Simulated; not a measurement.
**B₄N₄Cl: single-point calculation (part 1 of 2)**

The run: single-point calculation of B₄N₄Cl (slab, 9 atoms in the cell). Method and program: DFT, PBE, dispersion d3bj, plane waves, PAW, PAW set soft_1, spin-polarised.

Figures and captions count atoms from 1; the log counts them from 0 in places.

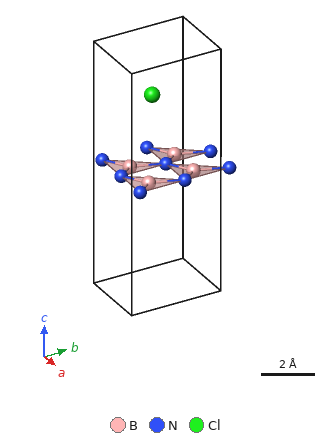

Fig. 1: The structure as given in the input (polyhedral view of the cell of the calculation, with the vacuum cut short, seen slightly off an axis; polyhedra are completed across the faces of the cell).

### Input
```yaml
crystal:
  lattice:
    - [5.016356561, -1.0e-10, 0.0]
    - [-2.5081782804, 4.3442922163, 0.0]
    - [0.0, 0.0, 15.5]
  atoms:
    - { symbol: B, position: [0.1666666667, 0.3333333334, 0.2580645161] }
    - { symbol: B, position: [0.1666666667, 0.8333333334, 0.2580645161] }
    - { symbol: B, position: [0.6666666667, 0.3333333334, 0.2580645161] }
    - { symbol: B, position: [0.6666666667, 0.8333333334, 0.2580645161] }
    - { symbol: "N", position: [0.3333333333, 0.1666666667, 0.2580645161] }
    - { symbol: "N", position: [0.3333333333, 0.6666666667, 0.2580645161] }
    - { symbol: "N", position: [0.8333333333, 0.1666666667, 0.2580645161] }
    - { symbol: "N", position: [0.8333333333, 0.6666666667, 0.2580645161] }
    - { symbol: Cl, position: [0.1666666667, 0.5833333333, 0.4266464982], spin: 1.0 }
basis:
  ecutwfc: 420
kpoints:
  mp_grid: { grid: [6, 6, 1] }
hamiltonian:
  xc: pbe
  pseudopotentials: { kind: paw, paw: { folder: soft_1 } }
  dispersion: d3bj
scf:
  occupations: { method: gaussian, width: 0.05 }
  mixing: { preconditioner: local_kerker }
  n_extra_bands: 1
  convergence: { dr2_threshold: 1.0e-09 }
output:
  forces: true
  eigenvalues: true
magnetization:
  spin_polarized: true
efield:
  axis: 3
  dipole_correction: true
  ramp_width: 0.04
```

Run on 1 thread of Arm Neoverse V1, 24 GiB of memory available, shared host.

Launch command:
```bash
dft run input.yaml --threads 1 --pin off --max-ram 3072MiB --backend cpu --events-out ev --progress --plain --runs-dir out
```

### Log
```
Warning: the band count 21 (scf.n_extra_bands) hosts the net moment |M| = 1.0000 μB (N_el = 39) but caps the reachable moment at 2·n_bands − N_el = 3.0000 μB, below the 29 bands that the automatic rule leaves for it — a moment growing past the seed, or the majority channel's smearing tail, pins there with fewer empty majority states than that count leaves; raise or omit scf.n_extra_bands unless the cap is intended
scf.n_extra_bands = 1 over 20 filled bands (N_el = 39.0): the run solves 21 bands
Engine: dft, aarch64-unknown-linux-gnu
Pseudopotentials: kind: paw
Pseudopotential: B, paw, valence charge 3, recommended cutoff 420 eV (normal), [file]
Pseudopotential: N, paw, valence charge 5, recommended cutoff 420 eV (normal), [file]
Pseudopotential: Cl, paw, valence charge 7, recommended cutoff 420 eV (normal), [file]
Functional definition: PBE
  parameter kappa = 0.804
  parameter beta = 0.06672455060314922
  exchange = pbe_x(kappa = kappa, mu = beta*pi^2/3)
  correlation = pbe_c(beta = beta)
Crystal: 9 atoms, lattice volume = 337.784 Å³
Basis set: ecut = 420 eV, 6645 PW (Γ), exchange–correlation on 72×72×216 points (8 copies of the dense FFT grid, shifted against one another)
Bands: 21, of which v1, the nominal top of the filled ones, is band 20 counted from 1 (19 counted from 0)
Symmetry: 2 space group operations
k-points: 13 of 36 (time reversal used)
Non-local potential: B, projectors of the file, l = 0: 2, l = 1: 2, l = 2: 1
Non-local potential: N, projectors of the file, l = 0: 2, l = 1: 2, l = 2: 1
Non-local potential: Cl, projectors of the file, l = 0: 2, l = 1: 2, l = 2: 1
PAW form: soft (Blöchl's): semilocal exchange-correlation on the pseudo side does not see the compensation charge
PAW one-centre angular grid: B, 110 points (default); XC on 64 Gauss nodes
PAW one-centre angular grid: N, 110 points (default); XC on 64 Gauss nodes
PAW one-centre angular grid: Cl, 110 points (default); XC on 64 Gauss nodes
Starting moments: Σ|m| = 1 μB on 1 of 9 sites
Initial wavefunctions: pseudopotential atomic-orbital guess
Functional: x = pbe(κ = 0.804, μ = 0.2195149727645171), c = pbe(β = 0.06672455060314922)
spin=Collinear: local-Kerker preconditioning applied to the charge; magnetization (m = ρ↑ − ρ↓) channel mixes plain (no charge-response kernel on spin).
```

Timing: the run behind this (9 atoms in its input) took 40 s (wall time) on one thread of Arm Neoverse V1. The machine was shared with other jobs. The program was a development build.
